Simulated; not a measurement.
# Calculations on Te$_{33}$Pb$_{31}$

## 1. Relaxation

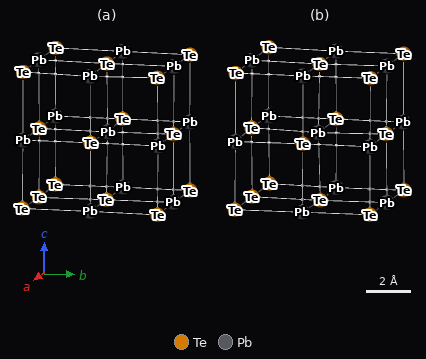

The structure of a defect cell of composition Te₃₃Pb₃₁ (cell charge −2) before (left) and after (right) a relaxation, at one scale.

The picture is a ball-and-stick view of the atoms within 5.8 Å of the atom that moves most (axes of the cell of the calculation), seen from a free direction.

Computed with DFT, PBEsol, PAW, plane waves. Set-up: plane-wave cutoff 420 eV; k-point mesh 1 × 1 × 1; mesh shifted by (0.25, 0.25, 0.25); collinear spin; atoms relaxed in a fixed cell; force threshold 0.03 eV/Å; at most 80 steps.

### Summarise the run.

A Pb atom moves most: 0.13 Å along [−1 −3 −1]. By element the largest moves are Pb 0.13 Å, Te 0.11 Å. The cell stays as it was. Near-neighbour distances that change, for instance: Pb–Te 3.148 → 3.249 Å, Te–Te 3.170 → 3.251 Å, Pb–Te 3.141 → 3.207 Å, Pb–Te 3.254 → 3.196 Å. Among the angles between lasting bonds that change: Te–Pb–Te 89.4° → 93.4°, Te–Pb–Te 90.0° → 87.5°, Te–Pb–Te 89.2° → 91.2°. Over 3 geometry steps the energy falls by 0.197 eV per cell of the calculation. Largest force component: 0.24 eV/Å at the start, 0.018 eV/Å at the end.

Limits of the set-up: the cell is charged, on a uniform background, and energies carry no finite-size correction.

## 2. Relaxation

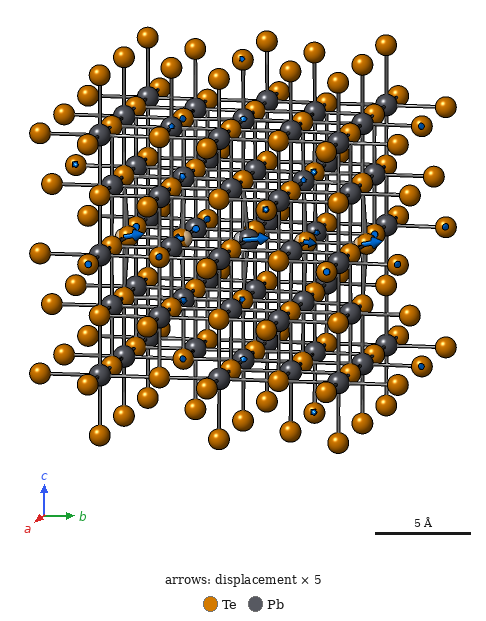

A relaxation of a defect cell of composition Te33Pb31. The starting structure is drawn faded, the final one solid; blue arrows show the displacements, 5 times their true length.

Style: ball-and-stick. Shown: the cell of the calculation (origin shifted), slightly off an axis.

Computed with an electronic-structure code, DFT, PBEsol, PAW, plane waves. (plane-wave cutoff 420 eV; k-point mesh 1 × 1 × 1; mesh shifted by (0.25, 0.25, 0.25); collinear spin; atoms relaxed in a fixed cell; force threshold 0.03 eV/Å; at most 80 steps)

### What happened in the run?

A Pb atom moves most: 0.32 Å roughly along +b. By element the largest moves are Pb 0.32 Å, Te 0.25 Å. The lattice vectors keep their values. Near-neighbour distances that change, for instance: Pb–Te 3.198 → 3.654 Å, Te–Te 3.227 → 2.846 Å, Pb–Te 3.274 → 3.113 Å, Te–Te 3.170 → 3.292 Å. Bond angles that change, for instance: Te–Pb–Te 179.1° → 169.1°, Pb–Te–Pb 87.8° → 96.4°, Te–Pb–Te 89.0° → 96.1°. Over 11 geometry steps the energy falls by 0.219 eV per cell of the calculation. Largest force component: 0.2 eV/Å at the start, 0.011 eV/Å at the end.

## 3. Defect

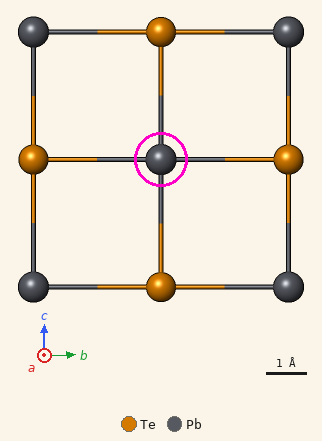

Perfect TePb. The picture is a ball-and-stick view of the atoms within 6.0 Å of one point, in a slice 3.4 Å thick across the line of sight, seen along the a axis.

All numbers below come from DFT, PBEsol, PAW, plane waves. Set-up: plane-wave cutoff 420 eV; k-point mesh 1 × 1 × 1; mesh shifted by (0.25, 0.25, 0.25); collinear spin. Fermi-Dirac smearing of 0.01 eV. A uniform background neutralises the charged cell. The axes drawn are those of the host's conventional cell.

A lead atom is replaced by tellurium at the ringed place, in charge state −2. The supercell has 64 sites, and the atoms are relaxed at the host's cell.

### How do the neighbours respond?

In the host the Pb atom has 6 Te at 3.22 Å; the Te atom ends with 6 Te at 3.25 Å. Of the host's atoms, a lead atom moves furthest from its site, by 0.11 Å. The cell's net moment is 2.00 μB.

The relaxed defect, seen from the same direction:

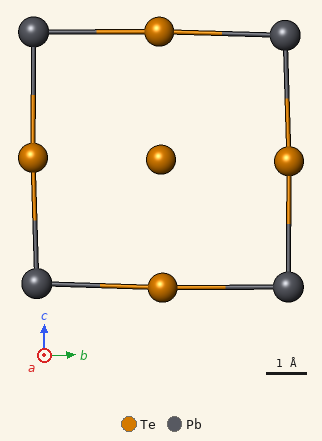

Limits of the set-up: the cell is charged, on a uniform background, and energies carry no finite-size correction.

Timing: of two timed runs behind this (PBEsol relaxation; inputs of 64 atoms), the shorter took 7.8 s of wall time and the longer 25 s, on one NVIDIA GB200 GPU, with 8 threads of Arm Neoverse V2. Launch command: `dft run in.yaml --threads 8 --pin off --max-ram 118750MiB --runs-dir r --events-out ev --progress --plain --backend cuda --devices 0, --max-vram 170GiB`. The machines were shared with other jobs. The program was a development build.
